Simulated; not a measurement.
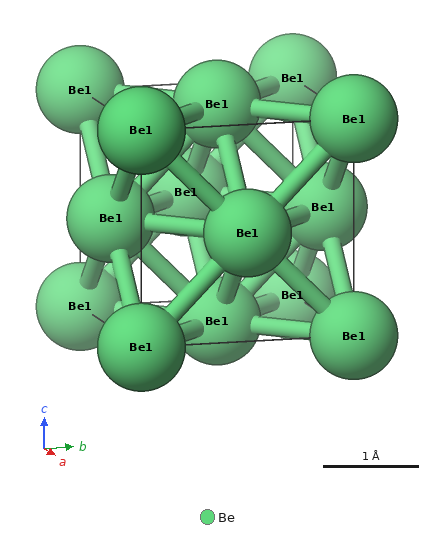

Fig. 1: The input geometry (ball-and-stick view of the cell 4 times as large as that of the calculation, set on its symmetry axes, seen slightly off an axis; atoms are numbered from 1 in the order of the input). An atom can appear more than once, as a periodic image. Near neighbours in the periodic cell (some may lie outside the picture): Be has 12 Be at 1.65 Å.

**Band-structure calculation of Be**

- system: Be (1 atom in the cell)
- method: DFT, PBE, all-electron LAPW, scalar-relativistic, no spin polarisation

Its volume is 0.40 times that of the source entry. It belongs to a series of runs on one base structure; here: volume scaled by 0.4, LAPW. Figures and captions count atoms from 1; the log counts them from 0 in places.

Input
```yaml
crystal:
  lattice:
    - [0.0, 1.1633444247, 1.1633444247]
    - [1.1633444247, 0.0, 1.1633444247]
    - [1.1633444247, 1.1633444247, 0.0]
  atoms:
    - { symbol: Be, position: [0.0, 0.0, 0.0] }
kpoints:
  mp_grid: { grid: [20, 20, 20] }
  band_path:
    path:
      - [0.0, 0.0, 0.0]
      - [0.5, 0.0, 0.5]
      - [0.625, 0.25, 0.625]
      - [0.375, 0.375, 0.75]
      - [0.0, 0.0, 0.0]
      - [0.5, 0.5, 0.5]
      - [0.5, 0.25, 0.75]
      - [0.5, 0.0, 0.5]
    npoints: 8
scf:
  occupations: { method: fermi_dirac, width: 0.08 }
hamiltonian:
  xc: pbe
  pseudopotentials: { kind: all_electron, lapw: { basis_error: 0.001 } }
output:
  forces: true
  stress: true
  eigenvalues: true
  populations: true
  dos: { projected: true, de: 0.2, e_range: [-14, 8] }
```

Run on 1 thread of Intel Xeon (Granite Rapids), 32 GiB of memory available, shared host.

Launch command:
```bash
dft run input.yaml --threads 1 --pin off --max-ram 2048MiB --backend cpu --events-out ev --progress --plain --runs-dir out
```

Output
```
Be: projections on atomic orbitals take those of the free atom 1s2 2s2, of charge +0.00 (hamiltonian.pseudopotentials.projection_atoms)
LAPW: plane waves up to 9.404 Å⁻¹, error target 1.0e-3 eV per atom; small_component_spin mean_spin; Be in spheres of 0.823 Å, 4 of its electrons in bands, Dirac shells [] (how accurate: hamiltonian.pseudopotentials.lapw.basis_error, Limitations)
Engine: dft, x86_64-unknown-linux-gnu
Pseudopotentials: kind: all_electron
Pseudopotential: Be, LAPW, valence charge 4, lapw/all_electron/scalar/gaussian/Be, Koelling and Harmon's equation, gaussian nucleus
Functional definition: PBE
  parameter kappa = 0.804
  parameter beta = 0.06672455060314922
  exchange = pbe_x(kappa = kappa, mu = beta*pi^2/3)
  correlation = pbe_c(beta = beta)
Crystal: 1 atoms, lattice volume = 3.149 Å³
Basis set: ecut = 336.9066706180969 eV, 59 PW (Γ), exchange–correlation at level 2
Bands: 6, of which v1, the nominal top of the filled ones, is band 2 counted from 1 (1 counted from 0)
Symmetry: 48 space group operations
Space group: Fm-3m (ITA 225), of the structure as read, at distance tolerance 1.5e-5 Å
k-points: 256 of 8000
Non-local potential: Be, projectors of the file, none
Initial density: superposition of atomic densities (chi_scale 0.1, normalization cell)
Initial wavefunctions: plane waves of lowest kinetic energy (no species holds an atomic orbital)
Functional: x = pbe(κ = 0.804, μ = 0.2195149727645171), c = pbe(β = 0.06672455060314922)
iter 1 solved again at ethr=2.24e-5 eV; its pass at ethr=1.00e-1 eV (dr2=8.95e-4 eV) is discarded
SCF iter   1: F=—  HF=-398.065895 eV  |F-HF|=—  |Δ(HF+E_count)|=         —  Δρ=1.21e-2  dr2=9.05e-4  ethr=2.24e-5  ⟨swp⟩=3.7  Hψ=14325  notcnv=0
preconditioner: auto → none  [insulator: Δε(μ)=0.541 eV  Ē_g=35.127 eV  σ=0.080 eV  W_gap=0.75  n_scr=0 (ndim 8)  ℏωp=29.6 eV  f_vac=0.000  D(μ)=0.02/eV (n_scr^D=0)  ε∞_Penn≈1.7]
SCF iter   2: F=—  HF=-398.049366 eV  |F-HF|=—  |Δ(HF+E_count)|=   1.65e-2  Δρ=5.60e-3  dr2=1.90e-4  ethr=2.24e-5  ⟨swp⟩=2.0  Hψ=3907  notcnv=0
iter 3 solved again at ethr=4.83e-8 eV; its pass at ethr=4.74e-6 eV (dr2=1.93e-6 eV) is discarded
SCF iter   3: F=—  HF=-398.045963 eV  |F-HF|=—  |Δ(HF+E_count)|=   3.40e-3  Δρ=4.77e-4  dr2=1.94e-6  ethr=4.83e-8  ⟨swp⟩=2.3  Hψ=7074  notcnv=0
SCF iter   4: F=-398.045962 eV  HF=-398.045962 eV  |F-HF|=1.30e-11  |Δ(HF+E_count)|=   9.35e-7  Δρ=1.44e-5  dr2=2.27e-9  ethr=4.83e-8  ⟨swp⟩=2.0  Hψ=3804  notcnv=0
SCF 1 converged in 4 iterations: F = -398.045962 eV  dr2 = 2.27e-9
NSCF: frozen V_eff on 57 k-points
SCF converged after 4 iterations
Free energy (F): -398.045962 eV
Harris-Foulkes:  -398.045962 eV  (|F-HF|=1.30e-11)
Internal energy: -398.045544 eV  (E = F + TS)
E sigma→0 (E₀):  -398.045753 eV
Entropy (-TS):   -0.000418 eV (-0.418 meV/atom)
Fermi energy:    21.999080 eV
--- Per-component energies (eV) ---
  E_band       = -129.124488
  E_kinetic    = 425.129018
  E_xc         = -85.852017
  E_electrostatic = -737.322545  (all electrons and nuclei)
  E_smearing   = -0.000418  (= −TS)
  E_closure    = 0.000000  (closes the sum)
  E_atoms      = -398.180714  (free atoms, spherical and without spin; not in F)
  Σ components = -398.045962   (vs F -398.045962, Δ=0.00e0)
  Basis errors (estimates in eV, not in F): energy 3.7e-4 per atom: plane waves 3.7e-4 (1.9e-4 summed), levels above the bands 1.2e-247, relativity 4.5e-9, radial functions 4.1e-6, core shells 0.0e0; eigenvalues (radial functions only) 8.1e-5; not estimated: angular momenta, meshes, grids; target (lapw.basis_error) 1.0e-3; muffin-tin radii Be 0.823 Å
--- Forces (eV/Å), atoms counted from 1 ---
  atom   1  Be     0.00000000    -0.00000000     0.00000000
  max |Σ_I F_I| component: 5.26e-31 eV/Å
--- Stress (GPa, compression-positive) ---
      508.183124      -0.000000       0.000000
       -0.000000     508.183124       0.000000
        0.000000       0.000000     508.183124
  P = ⅓ Tr σ = 508.1831 GPa (5081.831 kbar)
--- Band table (eV; the first three rows and the last of 256) ---
  k-point 0: bands = ["-78.3667", "5.5961", "61.8261", "61.8261", "61.8261", "74.5972"]
  k-point 1: bands = ["-78.3501", "5.6741", "60.0978", "61.4307", "61.4307", "72.8293"]
  k-point 2: bands = ["-78.3021", "5.9102", "55.8902", "60.4711", "60.4711", "72.3517"]
  k-point 255: bands = ["-77.4712", "23.8011", "23.8011", "26.9901", "50.3799", "71.1817"]
--- Löwdin populations: 1 site ---
  site symbol       q [e]
     0     Be      3.3563
  spilling = 0.160915 (of n_electrons = 4.000000)
```

File bands.tsv
```
# k_distance	band_0	band_1	band_2	band_3	band_4	band_5
# fermi_ev = 21.999080
# lock_threshold_ev = 1e-6
# [0, 0, 0] at k_distance = 0.000000
# [0.5, 0, 0.5] at k_distance = 2.700484
# [0.625, 0.25, 0.625] at k_distance = 3.655249
# [0.375, 0.375, 0.75] at k_distance = 5.308951
# [0, 0, 0] at k_distance = 8.173246
# [0.5, 0.5, 0.5] at k_distance = 10.511934
# [0.5, 0.25, 0.75] at k_distance = 12.421464
# [0.5, 0, 0.5] at k_distance = 13.771706
# levels_relative_to = fermi_ev
# free_energy_ev = -398.045962
# largest_residual_norms_ev = 2.406e-3 2.313e-3 2.831e-3 2.856e-3 4.807e-3 6.092e-3
0.000000	-100.365797	-16.402956	39.827062	39.827062	39.827062	52.598080
0.337560	-100.331477	-16.238842	37.462038	37.462038	40.175590	47.520822
0.675121	-100.234046	-15.722454	33.194817	33.194817	41.059644	41.972399
1.012681	-100.088669	-14.790476	29.048623	29.048623	37.230560	40.117017
1.350242	-99.917832	-13.365183	25.494972	25.494972	32.095294	33.340630
1.687802	-99.747984	-11.394196	22.671534	22.671534	23.839468	30.311759
2.025363	-99.604701	-8.926620	16.710374	20.632314	20.632314	28.147113
2.362923	-99.509322	-6.344418	11.280127	19.401557	19.401557	26.847967
2.700484	-99.475925	-5.006571	8.985069	18.990237	18.990237	26.414867
2.819829	-99.475820	-4.953197	8.853858	18.474248	19.040989	27.196658
2.939175	-99.475572	-4.793085	8.433111	17.419821	19.193174	29.070318
3.058521	-99.475372	-4.526267	7.668771	16.446304	19.446566	31.452911
3.177866	-99.475532	-4.152795	6.550770	15.812093	19.800776	34.059827
3.297212	-99.476469	-3.672745	5.154120	15.541535	20.255233	36.722750
3.416558	-99.478682	-3.086220	3.594192	15.563559	20.809147	39.269575
3.535903	-99.482736	-2.393351	1.969505	15.800934	21.461469	41.464430
3.655249	-99.489279	-1.594375	0.345883	16.197686	22.210810	43.045232
3.861962	-99.493460	-1.625132	0.237549	15.249558	23.732984	43.887170
4.068674	-99.497422	-2.181964	1.064891	13.380706	26.027496	44.957994
4.275387	-99.500187	-2.597122	1.944051	11.797270	27.813844	45.848524
4.482100	-99.501198	-2.741451	2.336847	11.157859	28.484271	46.188337
4.688812	-99.500187	-2.597122	1.944051	11.797270	27.813844	45.848524
4.895525	-99.497422	-2.181964	1.064891	13.380706	26.027496	44.957994
5.102238	-99.493460	-1.625132	0.237549	15.249558	23.732984	43.887170
5.308951	-99.489279	-1.594375	0.345883	16.197686	22.210810	43.045232
5.666988	-99.529265	-4.189497	1.437546	18.031156	25.020156	44.364441
6.025025	-99.609544	-7.961040	5.414286	20.472145	28.593278	44.416975
6.383061	-99.734099	-10.907475	10.319246	23.239709	32.706073	45.512443
6.741098	-99.893540	-13.096143	16.118338	26.221299	36.766339	48.323056
7.099135	-100.065506	-14.638821	22.730530	29.521086	39.499912	51.912277
7.457172	-100.220078	-15.649653	29.914666	33.316257	40.198861	49.896131
7.815209	-100.327378	-16.219203	36.708550	37.416621	39.984904	49.748904
8.173246	-100.365797	-16.402956	39.827062	39.827062	39.827062	52.598080
8.465582	-100.340008	-16.280961	37.205923	39.228515	39.228516	50.538640
8.757918	-100.266579	-15.909753	31.406558	37.904891	37.904891	50.644421
9.050254	-100.156248	-15.277135	25.053991	36.507141	36.507141	52.125170
9.342590	-100.025452	-14.376297	19.075498	35.346491	35.346491	53.271732
9.634926	-99.893914	-13.230932	13.805130	34.520194	34.520194	51.430656
9.927262	-99.781789	-11.946590	9.493684	34.020197	34.020197	49.040962
10.219598	-99.706582	-10.805987	6.506528	33.777805	33.777805	47.505158
10.511934	-99.680074	-10.316415	5.396584	33.710169	33.710169	46.974667
10.750625	-99.672140	-10.103713	5.266861	32.674105	33.031832	43.555688
10.989316	-99.649547	-9.466046	4.891828	29.428515	31.624855	41.685421
11.228008	-99.615651	-8.404934	4.318175	24.876897	30.284097	41.713076
11.466699	-99.575560	-6.923562	3.628206	20.075301	29.316848	42.706459
11.705390	-99.535348	-5.029191	2.930388	15.447909	28.748390	44.266601
11.944081	-99.501198	-2.741451	2.336847	11.157859	28.484271	46.188337
12.182773	-99.478306	-0.143971	1.940826	7.344407	28.396591	48.153583
12.421464	-99.470264	1.802014	1.802014	4.991037	28.380775	49.182608
12.590244	-99.470479	0.211304	3.599542	5.096205	27.997272	49.444764
12.759024	-99.471090	-1.170183	5.407166	5.599964	26.942776	47.396073
12.927805	-99.471974	-2.340886	5.909071	7.796454	25.437588	42.884924
13.096585	-99.473072	-3.299802	6.572089	10.175760	23.719460	38.608835
13.265365	-99.474162	-4.046194	7.341797	12.709141	21.999849	34.598032
13.434145	-99.475089	-4.579644	8.119917	15.320792	20.481407	30.930012
13.602926	-99.475708	-4.899826	8.739848	17.751924	19.394642	27.864654
13.771706	-99.475925	-5.006571	8.985069	18.990237	18.990237	26.414867
```

File dos.tsv
```
# E-E_F[eV]	g_bin_mean(E)[states/eV]	N(E)
# format = dft-dos/2
# fermi_ev = 21.999080
# fermi_mp_grid = 20 20 20
# fermi_mp_shift = 0 0 0
# tetrahedron_fermi_ev = 22.402575
# g_bin_mean(E): the states in a bin one row spacing wide, centred on E, divided by that spacing. States that the method places at a single energy (under output.dos.method: tetrahedron, those of a tetrahedron whose four corners have one energy) are counted whole in the row whose bin holds that energy (on the edge of two bins, in the lower row). The sum of g_bin_mean over a run of rows, times the row spacing, is the number of states from half a spacing under the first of them to half a spacing over the last (a plain sum, not the trapezoid rule).
-14.000000	1.161655e-1	2.198878e0
-13.800000	1.201816e-1	2.222498e0
-13.600000	1.246669e-1	2.246973e0
-13.400000	1.272885e-1	2.272240e0
-13.200000	1.295115e-1	2.297901e0
-13.000000	1.325814e-1	2.324084e0
-12.800000	1.363718e-1	2.350969e0
-12.600000	1.404831e-1	2.378656e0
-12.400000	1.426758e-1	2.407027e0
-12.200000	1.448964e-1	2.435761e0
-12.000000	1.479285e-1	2.465022e0
-11.800000	1.518226e-1	2.494980e0
-11.600000	1.563525e-1	2.525781e0
-11.400000	1.612108e-1	2.557559e0
-11.200000	1.639573e-1	2.590099e0
-11.000000	1.679101e-1	2.623239e0
-10.800000	1.741554e-1	2.657386e0
-10.600000	1.829600e-1	2.693009e0
-10.400000	1.959577e-1	2.730795e0
-10.200000	2.141321e-1	2.772461e0
-10.000000	2.085597e-1	2.814584e0
-9.800000	2.027701e-1	2.855772e0
-9.600000	1.958688e-1	2.895503e0
-9.400000	1.937521e-1	2.934468e0
-9.200000	1.905610e-1	2.972965e0
-9.000000	1.849608e-1	3.010486e0
-8.800000	1.818312e-1	3.047136e0
-8.600000	1.792082e-1	3.083252e0
-8.400000	1.753545e-1	3.118758e0
-8.200000	1.704497e-1	3.153345e0
-8.000000	1.656827e-1	3.186902e0
-7.800000	1.628770e-1	3.219751e0
-7.600000	1.601481e-1	3.252049e0
-7.400000	1.579089e-1	3.283843e0
-7.200000	1.556832e-1	3.315208e0
-7.000000	1.523528e-1	3.346067e0
-6.800000	1.487801e-1	3.376140e0
-6.600000	1.460063e-1	3.405612e0
-6.400000	1.435658e-1	3.434556e0
-6.200000	1.415358e-1	3.463060e0
-6.000000	1.398148e-1	3.491187e0
-5.800000	1.384366e-1	3.519002e0
-5.600000	1.374739e-1	3.546583e0
-5.400000	1.370285e-1	3.574009e0
-5.200000	1.384716e-1	3.601495e0
-5.000000	1.456559e-1	3.630147e0
-4.800000	1.380099e-1	3.658458e0
-4.600000	1.388282e-1	3.686190e0
-4.400000	1.276373e-1	3.712793e0
-4.200000	1.229041e-1	3.737846e0
-4.000000	1.161462e-1	3.761854e0
-3.800000	1.091223e-1	3.784265e0
-3.600000	1.050329e-1	3.805838e0
-3.400000	9.915647e-2	3.826083e0
-3.200000	9.551240e-2	3.845555e0
-3.000000	8.859453e-2	3.864089e0
-2.800000	8.187915e-2	3.881044e0
-2.600000	7.759601e-2	3.896951e0
-2.400000	7.502837e-2	3.912166e0
-2.200000	7.165317e-2	3.927007e0
-2.000000	6.129007e-2	3.940302e0
-1.800000	5.590420e-2	3.951836e0
-1.600000	4.179999e-2	3.962026e0
-1.400000	3.164301e-2	3.969043e0
-1.200000	2.730444e-2	3.974921e0
-1.000000	2.352590e-2	3.979991e0
-0.800000	2.027889e-2	3.984358e0
-0.600000	1.775380e-2	3.988130e0
-0.400000	1.908138e-2	3.991667e0
-0.200000	1.026125e-2	3.995022e0
0.000000	6.560767e-3	3.996382e0
0.200000	8.497646e-3	3.997802e0
0.400000	1.529076e-2	3.999952e0
0.600000	2.888002e-2	4.004950e0
0.800000	3.034073e-2	4.010468e0
1.000000	3.652986e-2	4.017132e0
1.200000	4.393771e-2	4.025136e0
1.400000	5.333733e-2	4.034800e0
1.600000	6.147779e-2	4.046359e0
1.800000	7.248474e-2	4.059605e0
2.000000	9.065597e-2	4.075690e0
2.200000	1.153510e-1	4.096308e0
2.400000	1.246256e-1	4.120941e0
2.600000	1.234398e-1	4.145416e0
2.800000	1.398398e-1	4.171517e0
3.000000	1.369123e-1	4.199718e0
3.200000	1.421040e-1	4.227358e0
3.400000	1.511800e-1	4.256672e0
3.600000	1.608652e-1	4.287866e0
3.800000	1.719578e-1	4.321118e0
4.000000	1.730081e-1	4.356023e0
4.200000	1.707404e-1	4.390103e0
4.400000	1.787237e-1	4.424993e0
4.600000	1.877466e-1	4.461501e0
4.800000	1.990555e-1	4.500248e0
5.000000	2.001637e-1	4.540926e0
5.200000	1.963696e-1	4.580023e0
5.400000	2.002296e-1	4.619710e0
5.600000	1.783906e-1	4.658081e0
5.800000	1.667385e-1	4.692329e0
6.000000	1.601616e-1	4.724979e0
6.200000	1.577618e-1	4.756593e0
6.400000	1.554761e-1	4.788093e0
6.600000	1.505184e-1	4.818658e0
6.800000	1.467093e-1	4.848356e0
7.000000	1.436948e-1	4.877383e0
7.200000	1.410900e-1	4.905852e0
7.400000	1.389187e-1	4.933840e0
7.600000	1.383102e-1	4.961487e0
7.800000	1.411800e-1	4.989364e0
8.000000	1.403476e-1	5.017685e0
```

File populations.tsv
```
# site	symbol	l	j	q
# orbitals = lowdin
# n_electrons = 4.000000
# spilling = 0.160915
# projection_atom_Be: 1s2 2s2
0	Be	0_1S	-	1.983240
0	Be	0_2S	-	1.373099
```

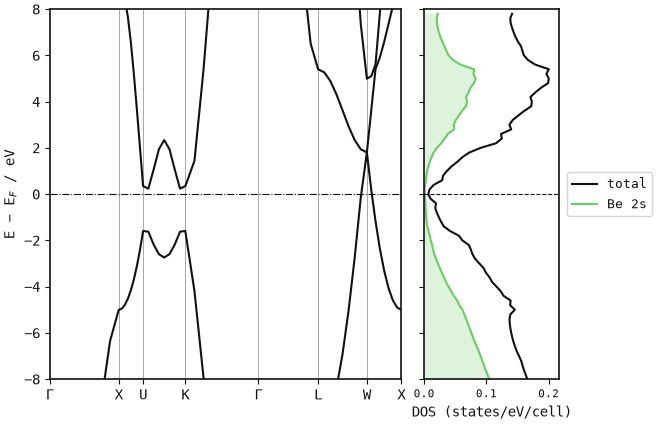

Fig. 2: Band structure along Γ–X–U–K–Γ–L–W–X and density of states (projected on atomic shells), with energies from the Fermi level. Few states lie at the Fermi level: a semimetal, or a gap closed by the functional.

Key numbers

```tsv
quantity	value
outcome	converged
space group (tolerance 0.01 Å)	Fm-3m (225)
electrons in bands	4
free energy	−398.0460 eV
Fermi energy	21.999 eV
pressure	508.18 GPa
electronic character	semimetal
largest force (length of the vector)	under 0.001 eV/Å
wall time	3 s
peak memory	0.28 GiB
```

Remarks

The cell is under a pressure of 508 GPa at this level, so it is not at its volume of zero pressure.
